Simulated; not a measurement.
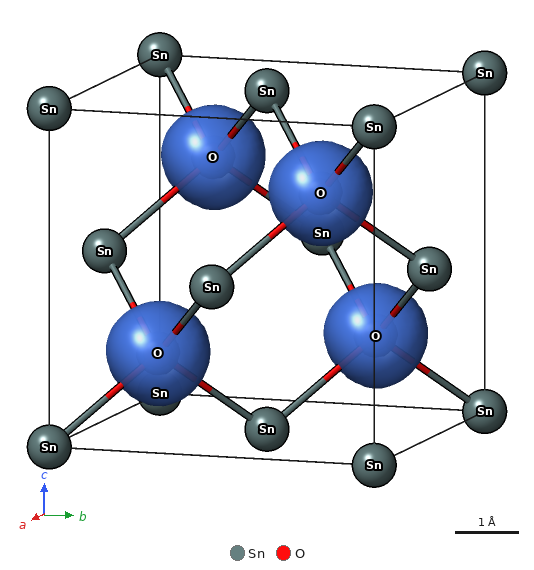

Figure 1: SnO. Isosurface of the ELF at 0.7 (blue), seen slightly off an axis. Only the valence region is drawn (cores and ρ < 0.01 e/Å³ removed). Sticks mark near contacts.

Space group F-43m; a generated structure, not necessarily the stable one.

All numbers below come from DFT, PBE, PAW with the program's default frozen-core files, scalar-relativistic.

Core electrons are frozen (PAW), and the valence fields are smoothed inside the atomic spheres.

```
Sn O
1.0
     5.47519    0.00000    0.00000
     0.00000    0.00000   -5.47519
     0.00000    5.47519    0.00000
Sn O
4 4
Cartesian
  2.7376 0.0000 -2.7376
  0.0000 2.7376 -2.7376
  0.0000 0.0000 0.0000
  2.7376 2.7376 0.0000
  1.3688 1.3688 -4.1064
  4.1064 4.1064 -4.1064
  4.1064 1.3688 -1.3688
  1.3688 4.1064 -1.3688
```

Identify the bonds, lone pairs and shells in this picture.

The ELF exceeds this value in four regions wrapped around O (the valence shell of each), counted in one cell of 8 atoms. Regions shared between cells count once. Along the contacts the grid gives the following. Sn–O (2.37 Å): the ELF is about 0.20 at the midpoint: no localised pair shows between them.

Run time: the run behind this (2 atoms in its input) took 18 s of wall time on one thread of AMD EPYC 9B14 (Zen 4), with a peak memory of 0.43 GiB. Launch command: `dft run input.yaml --threads 1 --pin off --max-ram 2048MiB --backend cpu --events-out ev --progress --plain --runs-dir out`. The host was shared with other jobs. The program was a development build.
